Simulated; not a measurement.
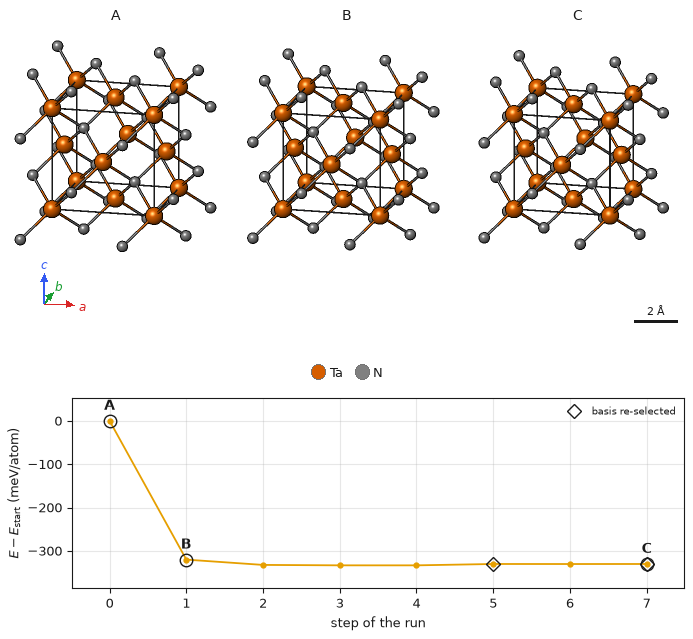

Frames of a relaxation of solid TaN (a generated structure, set up in F-43m), marked on the history of the run. Style: ball-and-stick. Shown: the conventional cell (4 times the calculation's cell), slightly off an axis. Lengths and directions refer to the drawn axes.

The run lets cell and atoms move.

The calculation used Kohn-Sham DFT of a periodic cell, LDA, built-in PAW.

Input file:
```yaml
crystal:
  lattice:
    - [0.0, 2.49114377, 2.49114377]
    - [2.49114377, 0.0, 2.49114377]
    - [2.49114377, 2.49114377, 0.0]
  atoms:
    - { symbol: Ta, position: [0.0, 0.0, 0.0] }
    - { symbol: "N", position: [0.25, 0.25, 0.25] }
hamiltonian:
  xc: lda
  pseudopotentials: { kind: paw }
kpoints:
  mp_grid: { grid: [9, 9, 9] }
scf:
  occupations: { method: fermi_dirac, width: 0.05 }
output:
  forces: true
  stress: true
  eigenvalues: true
relax:
  f_tol: 0.01
  max_steps: 40
  cell: { stress_tol: 0.05 }
```

Launched with:
```bash
dft run input.yaml --threads 2 --pin off --max-ram 5632MiB --backend cpu --events-out ev --progress --plain --runs-dir out
```

Q: What happens along the run?

A: The atoms keep their places relative to the cell (all moves are under 0.005 Å). The drawn cell changes as follows: a = b = c 4.982 → 4.685 Å (−6.0 %); the volume changes by −16.9 %. Near-neighbour distances that change, for instance: Ta–Ta 3.523 → 3.313 Å, N–Ta 2.157 → 2.029 Å. The space group stays F-43m (No. 216). After 5 accepted moves (7 points after the start) the energy has fallen by 330 meV per atom. All forces vanish by symmetry, so only the cell relaxes. The pressure goes from −34.54 to 0.00 GPa. At 2 points the geometry stayed and the basis and grid were re-selected for the new cell (energy shift of 3.2 meV per atom at most each time). Cost: 9.7 s on 2 threads of Intel(R) Xeon(R) Processor @ 2.70GHz, on a shared host, peak memory 0.34 GiB. Energy changes below include the shifts from bases selected anew. From step 0 to 1: volume −13.9 %, energy −320 meV per atom. From step 1 to 7: volume −3.4 %, energy −10.1 meV per atom.

```tsv
step	E − E(0), meV/atom	pressure, GPa	volume, Å³/atom	note
0	0.00	-34.54	15.460	
1	-320.20	-8.53	13.307	
2	-332.41	3.21	12.726	
3	-333.39	-0.16	12.880	
4	-333.41	0.00	12.873	
5	-330.26	-0.45	12.873	same geometry, new basis
6	-330.35	0.01	12.852	
7	-330.27	0.00	12.852	same geometry, new basis
```
